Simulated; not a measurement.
System SnO (space group Pm-3m, No. 221); source of the atomic positions: the geometry relaxed with DFT PBE, scalar-relativistic, plane waves, PAW; the starting structure was generated, so it need not be a known form of this composition.

```
CELL_PARAMETERS angstrom
3.13144 0.00000 0.00000
0.00000 3.13144 0.00000
0.00000 0.00000 3.13144
ATOMIC_POSITIONS crystal
Sn 0.50000 0.50000 0.50000
O 0.00000 0.00000 0.00000
```

Bonds are taken as O–Sn below 3.1 Å; no other contact counts. Simplification: prune 0- and 1-connected atoms, fold 2-connected ones into links.

Derive the underlying net.

The result is a uninodal 8-connected, three-periodic net: Sn and O are 8-connected nodes. It is the bcu net, known from CsCl and the body-centred cubic metals. It is a single net, without interpenetration.

```json
{"node": "Sn and O", "links": "8", "point symbol": "4²⁴·6⁴", "coordination sequence": "8 26 56 98 152 218 296 386 488 602"}
```

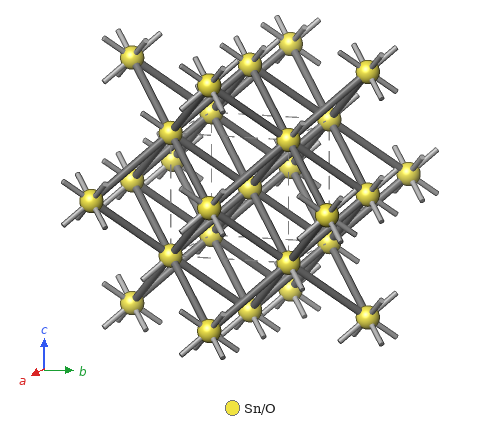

Nodes are coloured by topological kind. Short stubs are edges that leave the cut-out.

Run time: the PBE cell relaxation behind this (2 atoms in its input) took 8.7 s (wall time) on one thread of Arm Neoverse V2, with a peak memory of 0.33 GiB. Command: `dft run input.yaml --threads 1 --pin off --max-ram 2048MiB --backend cpu --events-out ev --progress --plain --runs-dir out`. The host was shared, so the time is rough. The program was a development build.
